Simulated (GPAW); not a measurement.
## Work function of Si(111), 5 bilayers, H below, CH3 above at several levels

Aim: the work function of both faces of Si(111), 5 bilayers, H below, CH3 above, and its spread over functionals and bases. Where a layer proves gapped, the work function hangs on where the smearing puts the Fermi level, and the band edges take its place.

Program: GPAW 26.7.0. Level of theory: GPAW, PAW setups; slab in vacuum, relaxation, in the first sound run; inputs show where later runs differ. Results are calculated unless marked as measured.

### Step 1. Set-up

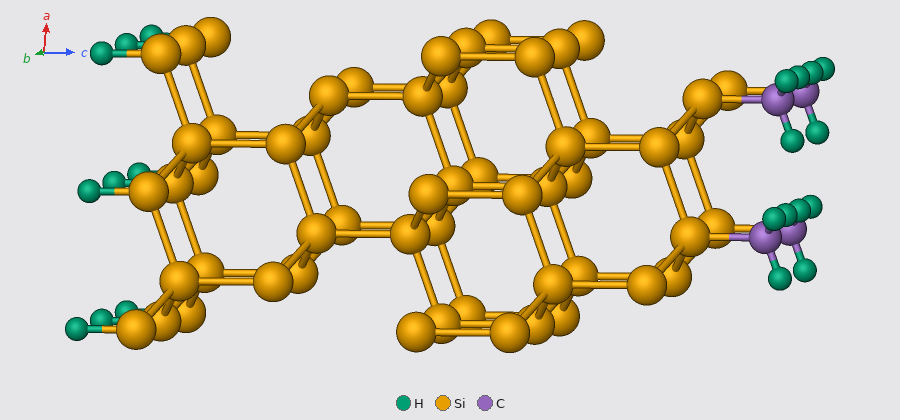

The starting structure, seen from the side, with the c axis across the page (hydrogen teal, silicon orange, carbon purple). 2×2×1 cells are drawn. Some periodic images of atoms are drawn too.

The cell holds 15 atoms: 4 H, 10 Si and 1 C. Cell: a = 3.868 Å, b = 3.868 Å, c = 35.192 Å, α = 90.0°, β = 90.0°, γ = 120.0°. Vacuum lies along c.

### Step 2. Relaxation

Forces are removed first; all later runs use this geometry.

Input file run.py:

```python
import json
import numpy as np
from ase import Atoms
from ase.constraints import FixAtoms
from ase.optimize import BFGS
from gpaw import GPAW, PW

slab = Atoms(
    ['H', 'Si', 'Si', 'Si', 'Si', 'Si', 'Si', 'Si', 'Si', 'Si', 'Si', 'C', 'H', 'H', 'H'],
    positions=[
        [0.00000, 0.00000, 9.00000],
        [0.00000, 0.00000, 10.50000],
        [-0.00000, 2.23312, 11.28953],
        [-0.00000, 2.23312, 13.65811],
        [1.93394, 1.11656, 14.44763],
        [1.93394, 1.11656, 16.81621],
        [0.00000, 0.00000, 17.60574],
        [0.00000, 0.00000, 19.97432],
        [-0.00000, 2.23312, 20.76384],
        [-0.00000, 2.23312, 23.13242],
        [1.93394, 1.11656, 23.92195],
        [1.93394, 1.11656, 25.82195],
        [1.93394, 2.14656, 26.19195],
        [2.82594, 0.60156, 26.19195],
        [1.04193, 0.60156, 26.19195]],
    cell=[[3.86787, 0.0, 0.0], [-1.93394, 3.34968, 0.0], [0.0, 0.0, 35.19195]],
    pbc=[True, True, False])

slab.calc = GPAW(mode=PW(500), xc='PBE', kpts={'size': (9, 9, 1), 'gamma': True},
                 occupations={'name': 'fermi-dirac', 'width': 0.1}, nbands='200%',
                 convergence={'density': 1e-05}, maxiter=200,
                 poissonsolver={'dipolelayer': 'xy'},
                 symmetry={'tolerance': 1e-3}, txt='slab.txt')
result = {}
slab.set_constraint(FixAtoms([]))
path = []
opt = BFGS(slab, maxstep=0.2)
opt.attach(lambda: path.append((slab.get_potential_energy(), slab.positions.tolist(), slab.get_forces().tolist())))
result['relaxed'] = bool(opt.run(fmax=0.03, steps=40))
result['path'] = path
energy = slab.get_potential_energy()
fermi = slab.calc.get_fermi_level()
v = slab.calc.get_electrostatic_potential().mean((0, 1)) - fermi
n = slab.calc.get_pseudo_density().mean((0, 1))
L = slab.cell[2, 2]
z = np.arange(len(v)) * L / len(v)
low, high = slab.positions[:, 2].min(), slab.positions[:, 2].max()
below, above = np.interp([low - 6.8, high + 6.8], z, v)
slopes = [np.interp(x, z, np.gradient(v, z)) for x in (low - 6.8, high + 6.8)]
eps = np.array([[slab.calc.get_eigenvalues(k, s) for k in range(len(slab.calc.get_ibz_k_points()))]
                for s in range(slab.calc.get_number_of_spins())]) - fermi
top, bottom = eps[eps < 0].max(), eps[eps > 0].min()
dipole = slab.get_dipole_moment()[2]
print(f'energy {energy:.4f} eV, Fermi level {fermi:.4f} eV, dipole {dipole:.5f} e A')
print(f'potential 6.8 A off the faces, from the Fermi level: lower {below:.4f} eV, upper {above:.4f} eV')
print(f'slope of the potential there: lower {slopes[0]:.5f}, upper {slopes[1]:.5f} eV/A')
print(f'nearest levels on the mesh: {top:.4f} and {bottom:.4f} eV')
print('magnetic moment', round(slab.get_magnetic_moment(), 3))
result.update(energy=energy, fermi=fermi, dipole=dipole, below=below, above=above, slopes=slopes, edges=[top, bottom],
              z=z.tolist(), v=v.tolist(), n=n.tolist(), positions=slab.positions.tolist(),
              forces=slab.get_forces(apply_constraint=False).tolist(), moments=slab.get_magnetic_moments().tolist())
json.dump(result, open('result.json', 'w'))
```

Command:

```sh
> OMP_NUM_THREADS=1 OPENBLAS_NUM_THREADS=1 python run.py
```

Output:

```text
Step          Energy          fmax
BFGS:    0      -77.324610        0.315750
BFGS:    1      -77.328478        0.228697
BFGS:    2      -77.332997        0.131585
BFGS:    3      -77.333977        0.121346
BFGS:    4      -77.335332        0.072200
BFGS:    5      -77.335608        0.053199
BFGS:    6      -77.335827        0.044076
BFGS:    7      -77.336034        0.045270
BFGS:    8      -77.336253        0.032223
BFGS:    9      -77.336411        0.034708
BFGS:   10      -77.336535        0.033712
BFGS:   11      -77.336632        0.026635
energy -77.3358 eV, Fermi level 0.6429 eV, dipole 0.06088 e A
potential 6.8 A off the faces, from the Fermi level: lower 4.3277 eV, upper 3.4715 eV
slope of the potential there: lower -0.00004, upper 0.00013 eV/A
nearest levels on the mesh: -0.4090 and 0.4938 eV
magnetic moment 0.0
```

Elapsed: 49 min, on 1 thread of Arm Neoverse N1, shared host; peak memory 0.48 GiB.

The steps of the relaxation:

```
step  energy less that of the first step (eV)  largest force (eV/Å)
   1                                   0.0000                0.3157
   2                                  -0.0039                0.2287
   3                                  -0.0084                0.1316
   4                                  -0.0094                0.1213
   5                                  -0.0108                0.0722
   6                                  -0.0110                0.0532
   7                                  -0.0112                0.0441
   8                                  -0.0114                0.0453
   9                                  -0.0117                0.0322
  10                                  -0.0118                0.0347
  11                                  -0.0119                0.0337
  12                                  -0.0120                0.0266
```

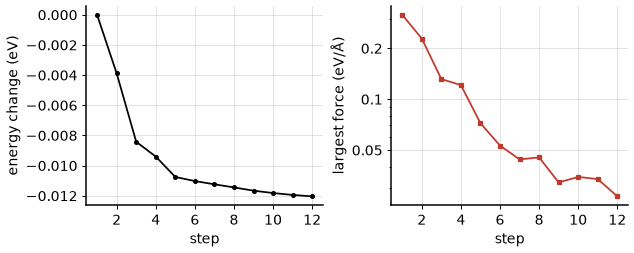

Energy and largest force along the relaxation.

The atoms that moved most (Å):

```
atom      dx      dy      dz  length
 H14  -0.006   0.003   0.025   0.025
 H15   0.006   0.003   0.025   0.025
 H13   0.000  -0.007   0.025   0.025
 Si2   0.000   0.000   0.019   0.019
Si10   0.000   0.000  -0.018   0.018
Si11   0.000   0.000  -0.018   0.018
 Si9   0.000   0.000  -0.014   0.014
 Si4   0.000   0.000  -0.010   0.010
```

The relaxed structure:

```cif
data_structure
_symmetry_space_group_name_H-M 'P 1'
_symmetry_Int_Tables_number 1
_cell_length_a 3.8679
_cell_length_b 3.8679
_cell_length_c 35.1920
_cell_angle_alpha 90.000
_cell_angle_beta 90.000
_cell_angle_gamma 120.000
_cell_volume 455.95
loop_
_atom_site_label
_atom_site_type_symbol
_atom_site_fract_x
_atom_site_fract_y
_atom_site_fract_z
_atom_site_occupancy
H1 H 0.00000 0.00000 0.25604 1
Si2 Si 0.00000 0.00000 0.29890 1
Si3 Si 0.33333 0.66667 0.32055 1
Si4 Si 0.33333 0.66667 0.38781 1
Si5 Si 0.66667 0.33333 0.41030 1
Si6 Si 0.66667 0.33333 0.47763 1
Si7 Si 0.00000 0.00000 0.50008 1
Si8 Si 0.00000 0.00000 0.56729 1
Si9 Si 0.33333 0.66667 0.58962 1
Si10 Si 0.33333 0.66667 0.65681 1
Si11 Si 0.66667 0.33333 0.67926 1
C12 C 0.66667 0.33333 0.73374 1
H13 H 0.81943 0.63885 0.74496 1
H14 H 0.81942 0.18058 0.74496 1
H15 H 0.36115 0.18058 0.74496 1
```

This step gave:

* dipole along the normal: 0.06088 e·Å
* levels nearest the Fermi level on the mesh: -0.4090, 0.4938 eV from the Fermi level
* upper work function: 3.472 eV
* lower work function: 4.328 eV
* upper ionisation energy: 3.881 eV

The electrostatic potential energy of an electron (without an applied field's), less the Fermi level, planar mean oscillates, so the rows of the table below give means over windows of 3.17 Å about each position, cut where the curve ends. Its maxima inside the range that stand out by 2 % of the span (Å: eV): 1.5: 4.33, 12.5: 1.73, 15.6: 1.76, 18.8: 1.74, 22.0: 1.73, 25.0: 1.54. Its minima: 10.7: -12.2, 14.2: -11.9, 17.4: -11.9, 20.6: -12.0, 23.7: -11.9, 26.0: -6.55.

Table of electrostatic potential energy of an electron (without an applied field's), less the Fermi level, planar mean by z; means over each step:

```
z (Å)  electrostatic potential energy of an electron (without an applied field's), less the Fermi level, planar mean (eV)
 1.58                                                                                                                4.30
 4.75                                                                                                                4.33
 7.92                                                                                                                3.69
11.09                                                                                                               -5.38
14.27                                                                                                               -5.41
17.43                                                                                                               -5.41
20.61                                                                                                               -5.42
23.77                                                                                                               -5.47
26.95                                                                                                               0.319
30.12                                                                                                                3.47
33.28                                                                                                                3.47
```

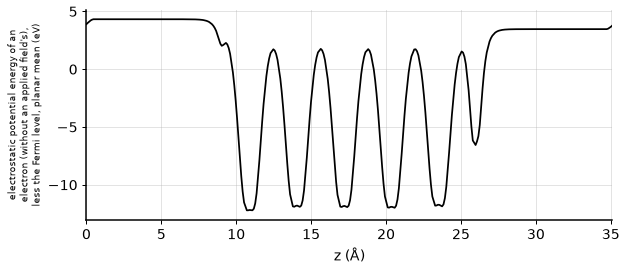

Electrostatic potential energy of an electron (without an applied field's), less the Fermi level, planar mean against z.

The pseudo valence density, planar mean oscillates, so the rows of the table below give means over windows of 3.17 Å about each position, cut where the curve ends. Its maxima inside the range that stand out by 2 % of the span (Å: e/Å³): 11.0: 0.315, 14.0: 0.313, 17.1: 0.313, 20.3: 0.315, 23.5: 0.320, 26.1: 0.459. Its minima: 12.5: 0.119, 15.6: 0.119, 18.8: 0.120, 22.0: 0.120, 24.8: 0.138.

The pseudo valence density, planar mean by z; means over each step:

```
z (Å)  pseudo valence density, planar mean (e/Å³)
 4.75                                      4.6e-6
 7.92                                      0.0326
11.09                                       0.195
14.27                                       0.195
17.43                                       0.195
20.61                                       0.195
23.77                                       0.203
26.95                                       0.153
30.12                                      3.3e-5
```

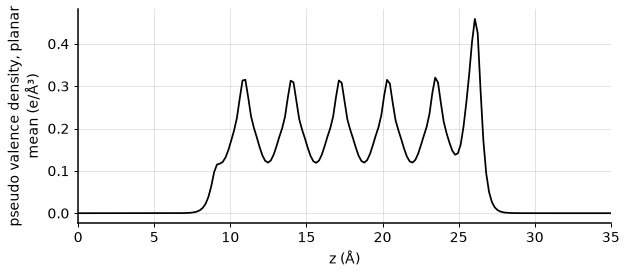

Pseudo valence density, planar mean against z.

The relaxation lowered the energy of the cell by 0.0120 eV (energies extrapolated to zero smearing; the optimiser's log prints free energies). The largest force left on a free atom is 0.027 eV/Å.

### Step 3. The slab's potential

With the geometry fixed, the planar mean of the potential gives the vacuum level on each side.

This step: GPAW, PAW setups; slab in vacuum (GPAW 26.7.0).

Changes to run.py since step 2:

```diff
@@ -3,4 +3,2 @@
 from ase import Atoms
-from ase.constraints import FixAtoms
-from ase.optimize import BFGS
 from gpaw import GPAW, PW
@@ -10,17 +8,17 @@
     positions=[
-        [0.00000, 0.00000, 9.00000],
-        [0.00000, 0.00000, 10.50000],
-        [-0.00000, 2.23312, 11.28953],
-        [-0.00000, 2.23312, 13.65811],
-        [1.93394, 1.11656, 14.44763],
-        [1.93394, 1.11656, 16.81621],
-        [0.00000, 0.00000, 17.60574],
-        [0.00000, 0.00000, 19.97432],
-        [-0.00000, 2.23312, 20.76384],
-        [-0.00000, 2.23312, 23.13242],
-        [1.93394, 1.11656, 23.92195],
-        [1.93394, 1.11656, 25.82195],
-        [1.93394, 2.14656, 26.19195],
-        [2.82594, 0.60156, 26.19195],
-        [1.04193, 0.60156, 26.19195]],
+        [0.00000, -0.00000, 9.01038],
+        [-0.00000, 0.00000, 10.51893],
+        [0.00000, 2.23312, 11.28089],
+        [0.00000, 2.23312, 13.64766],
+        [1.93394, 1.11656, 14.43925],
+        [1.93394, 1.11656, 16.80877],
+        [0.00000, 0.00000, 17.59883],
+        [-0.00000, 0.00000, 19.96410],
+        [0.00000, 2.23312, 20.74976],
+        [0.00000, 2.23312, 23.11430],
+        [1.93394, 1.11656, 23.90437],
+        [1.93394, 1.11656, 25.82169],
+        [1.93394, 2.13994, 26.21653],
+        [2.82020, 0.60487, 26.21653],
+        [1.04767, 0.60487, 26.21653]],
     cell=[[3.86787, 0.0, 0.0], [-1.93394, 3.34968, 0.0], [0.0, 0.0, 35.19195]],
@@ -34,8 +32,2 @@
 result = {}
-slab.set_constraint(FixAtoms([]))
-path = []
-opt = BFGS(slab, maxstep=0.2)
-opt.attach(lambda: path.append((slab.get_potential_energy(), slab.positions.tolist(), slab.get_forces().tolist())))
-result['relaxed'] = bool(opt.run(fmax=0.03, steps=40))
-result['path'] = path
 energy = slab.get_potential_energy()
```

Output:

```text
energy -77.3358 eV, Fermi level 0.6428 eV, dipole 0.06078 e A
potential 6.8 A off the faces, from the Fermi level: lower 4.3276 eV, upper 3.4716 eV
slope of the potential there: lower -0.00003, upper 0.00012 eV/A
nearest levels on the mesh: -0.4090 and 0.4938 eV
magnetic moment 0.0
```

Wall time 17 min (1 thread); peak memory 0.45 GiB.

This step gave:

| Item | Value |
| --- | --- |
| dipole along the normal | 0.06078 e·Å |

The electrostatic potential energy of an electron (without an applied field's), less the Fermi level, planar mean oscillates, so the rows of the table below give means over windows of 3.17 Å about each position, cut where the curve ends. Its maxima inside the range that stand out by 2 % of the span (Å: eV): 1.5: 4.33, 12.5: 1.73, 15.6: 1.76, 18.8: 1.74, 22.0: 1.73, 25.0: 1.54. Its minima: 10.7: -12.2, 14.2: -11.9, 17.4: -11.9, 20.6: -12.0, 23.7: -11.9, 26.0: -6.55.

Table of electrostatic potential energy of an electron (without an applied field's), less the Fermi level, planar mean by z; means over each step:

(Unchanged from step 2.)

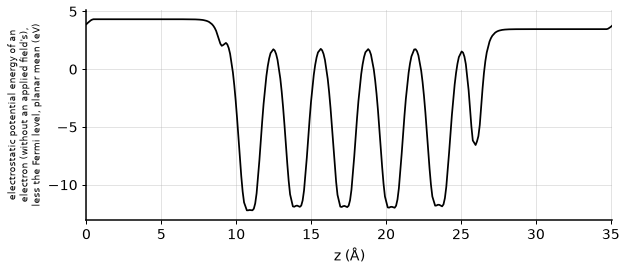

Electrostatic potential energy of an electron (without an applied field's), less the Fermi level, planar mean against z.

The pseudo valence density, planar mean oscillates, so the rows of the table below give means over windows of 3.17 Å about each position, cut where the curve ends. Its maxima inside the range that stand out by 2 % of the span (Å: e/Å³): 11.0: 0.315, 14.0: 0.313, 17.1: 0.313, 20.3: 0.315, 23.5: 0.320, 26.1: 0.459. Its minima: 12.5: 0.119, 15.6: 0.119, 18.8: 0.120, 22.0: 0.120, 24.8: 0.138.

Pseudo valence density, planar mean against z; means over each step:

```
z (Å)  pseudo valence density, planar mean (e/Å³)
 4.75                                      4.5e-6
 7.92                                      0.0326
11.09                                       0.195
14.27                                       0.195
17.43                                       0.195
20.61                                       0.195
23.77                                       0.203
26.95                                       0.153
30.12                                      3.3e-5
```

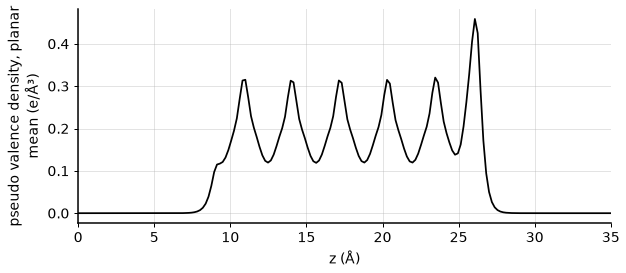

Pseudo valence density, planar mean against z.

The layer is gapped, so the Fermi level lies somewhere inside the gap, set by smearing and numerics, and these work functions are no property of the material; the band edges below the vacuum level are. The potential is flat to 1.2e-4 eV/Å where it is read, so the vacuum is wide enough.

### Step 4. Self-consistent run: xc = "LDA"

The same geometry under LDA, to see how far the functional moves the levels against the vacuum.

Changes to run.py since step 3:

```diff
@@ -26,3 +26,3 @@
 
-slab.calc = GPAW(mode=PW(500), xc='PBE', kpts={'size': (9, 9, 1), 'gamma': True},
+slab.calc = GPAW(mode=PW(500), xc='LDA', kpts={'size': (9, 9, 1), 'gamma': True},
                  occupations={'name': 'fermi-dirac', 'width': 0.1}, nbands='200%',
```

Output:

```text
energy -83.6807 eV, Fermi level 0.4544 eV, dipole 0.05686 e A
potential 6.8 A off the faces, from the Fermi level: lower 4.4600 eV, upper 3.6587 eV
slope of the potential there: lower -0.00004, upper 0.00012 eV/A
nearest levels on the mesh: -0.3583 and 0.4419 eV
magnetic moment 0.0
```

Run time: 23 min. Hardware: 1 thread; peak memory 0.45 GiB.

This step gave:

- dipole along the normal: 0.05686 e·Å
- levels nearest the Fermi level on the mesh: -0.3583, 0.4419 eV from the Fermi level
- upper work function: 3.659 eV
- lower work function: 4.460 eV
- upper ionisation energy: 4.017 eV

The electrostatic potential energy of an electron (without an applied field's), less the Fermi level, planar mean oscillates, so the rows of the table below give means over windows of 3.17 Å about each position, cut where the curve ends. Its maxima inside the range that stand out by 2 % of the span (Å: eV): 1.5: 4.46, 12.5: 1.95, 15.6: 1.99, 18.8: 1.96, 22.0: 1.95, 25.0: 1.80. Its minima: 10.7: -12.0, 14.2: -11.7, 17.4: -11.7, 20.6: -11.8, 23.7: -11.6, 26.0: -6.43.

The electrostatic potential energy of an electron (without an applied field's), less the Fermi level, planar mean by z; means over each step:

```
z (Å)  electrostatic potential energy of an electron (without an applied field's), less the Fermi level, planar mean (eV)
 1.58                                                                                                                4.44
 4.75                                                                                                                4.46
 7.92                                                                                                                3.82
11.09                                                                                                               -5.16
14.27                                                                                                               -5.18
17.43                                                                                                               -5.19
20.61                                                                                                               -5.19
23.77                                                                                                               -5.23
26.95                                                                                                               0.478
30.12                                                                                                                3.66
33.28                                                                                                                3.66
```

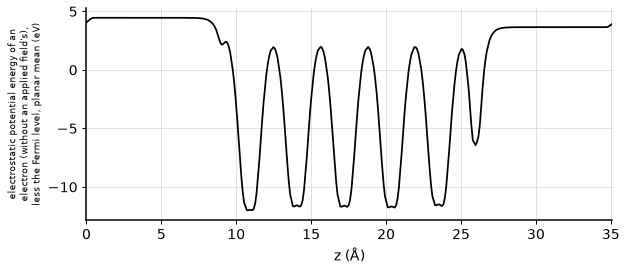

Electrostatic potential energy of an electron (without an applied field's), less the Fermi level, planar mean, plotted against z.

The pseudo valence density, planar mean oscillates, so the rows of the table below give means over windows of 3.17 Å about each position, cut where the curve ends. Its maxima inside the range that stand out by 2 % of the span (Å: e/Å³): 11.0: 0.315, 14.0: 0.313, 17.1: 0.314, 20.3: 0.315, 23.5: 0.320, 26.1: 0.455. Its minima: 12.5: 0.119, 15.6: 0.118, 18.8: 0.119, 22.0: 0.119, 24.8: 0.139.

The pseudo valence density, planar mean by z; means over each step:

```
z (Å)  pseudo valence density, planar mean (e/Å³)
 4.75                                      4.5e-6
 7.92                                      0.0323
11.09                                       0.195
14.27                                       0.195
17.43                                       0.195
20.61                                       0.195
23.77                                       0.203
26.95                                       0.152
30.12                                      3.2e-5
```

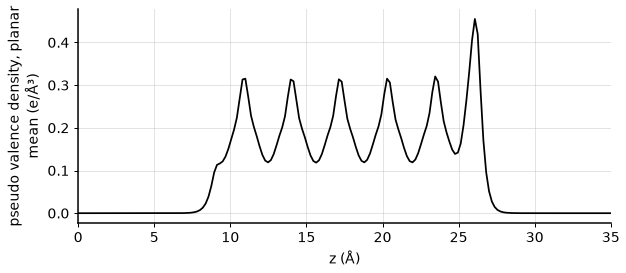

Pseudo valence density, planar mean against z.

Force by atom:

```
atom  x (eV/Å)  y (eV/Å)  z (eV/Å)   size
  H1     0.000     0.000     0.021  0.021
 Si2     0.000     0.000     0.213  0.213
 Si3     0.000     0.000     0.039  0.039
 Si4     0.000     0.000    -0.002  0.002
 Si5     0.000     0.000     0.002  0.002
 Si6     0.000     0.000    -0.011  0.011
 Si7     0.000     0.000    -0.024  0.024
 Si8     0.000     0.000    -0.006  0.006
 Si9     0.000     0.000     0.025  0.025
Si10     0.000     0.000     0.024  0.024
Si11     0.000     0.000     0.156  0.156
 C12     0.000     0.000    -0.505  0.505
 H13     0.000     0.175     0.023  0.177
 H14     0.152    -0.088     0.023  0.177
 H15    -0.152    -0.088     0.023  0.177
```

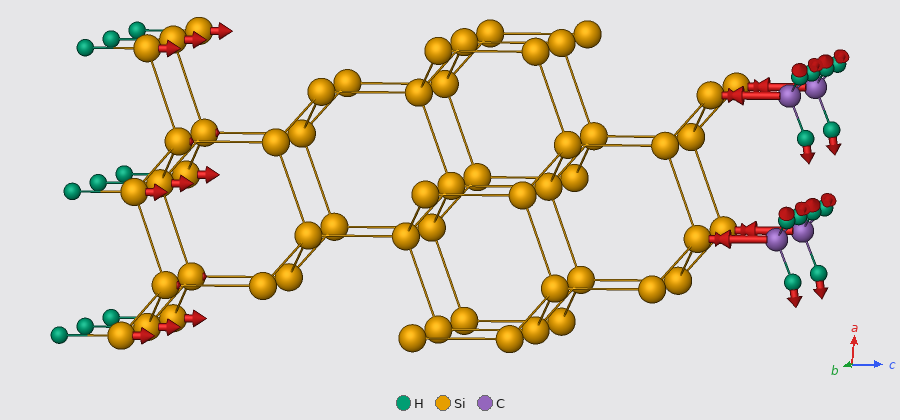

Force as arrows, the longest 0.505 eV/Å. 2×2×1 cells are drawn. Some periodic images of atoms are drawn too.

The highest filled level lies 0.358 eV under the Fermi level, so the ionisation energy from the upper face is 3.659 + 0.358 = 4.017 eV, against 3.881 eV in the base run.

(Part 1 of 2 ends here.)

[Logs are printed without paths, hosts, clocks, repeated set-up lines and the standing remarks that a program may print on its own settings, such as how far it seeks lower states.]

[Hosts, paths, dates, database ids (printed as entryN), source tags and the programs' standing remarks are cut or masked in the printed files.]
